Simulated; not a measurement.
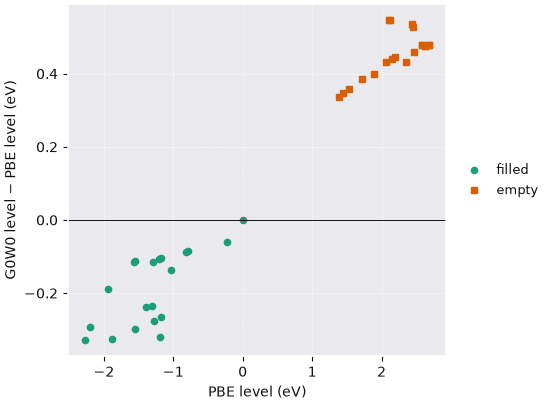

Change of each level from PBE to G0W0 against its PBE energy, both sets counted from their own valence top.

System: WSe2, space group R3m (No. 160), 3 atoms in the primitive cell, relaxed with r2SCAN+rVV10; a = 3.302 Å, c = 19.739 Å (hexagonal axes). Starting point: PBE, built-in PAW set, no spin polarisation, no spin-orbit coupling, 4×4×4 k mesh, 420 eV cutoff, fixed occupations. Many-body step: G0W0 with empty bands 100, screening cutoff 80 eV and frequency treatment contour deformation.

Q: What does G0W0 do to the gap?

A: Over the k points that were corrected, the smallest gap goes from 1.39 eV in PBE (Z to (0.00, 0.00, 0.25)) to 1.72 eV in G0W0 (Z to (0.00, 0.00, 0.25)), a change of +0.33 eV (+24 %).

Q: Is the correction a rigid shift of the empty levels?

A: Counted from the valence top, the lowest empty level moves by +0.33 eV at (0.00, 0.00, 0.25), +0.47 eV at Z and +0.54 eV at L; over the 10 points that were corrected the shifts run from +0.33 to +0.54 eV: a spread of 0.21 eV on a mean of 0.43 eV, so one scissor shift doesn't describe this level. Only two empty levels a point were corrected, so a higher one could drop under them. The top filled level also moves against the valence top, by −0.26 eV at L.

Q: What are the quasiparticle weights at the band edges?

A: The quasiparticle weight (renormalisation factor) lies between 0.74 and 0.77 for the top filled and first empty levels.

| k point | PBE direct gap (eV) | G0W0 direct gap (eV) |
| --- | --- | --- |
| (0.00, 0.00, 0.25) | 2.68 | 3.13 |
| Z | 2.69 | 3.16 |
| L | 3.31 | 4.12 |

The k mesh is coarse (spacing up to 0.56 Å⁻¹), so the values aren't converged. Spin-orbit coupling is left out, which matters for W and Se. Bands, cutoffs and mesh are finite, so these values aren't at the basis limit.

Time and hardware: the run behind this (3 atoms in its input) took 31 s (wall time) on 2 threads of Intel Xeon 6975P-C (Granite Rapids), with a peak memory of 0.47 GiB. The command was `dft run input.yaml --threads 2 --pin off --max-ram 3686MiB --backend cpu --events-out ev --progress --plain --runs-dir out`. The host was shared, so the time is rough. The program was a development build.
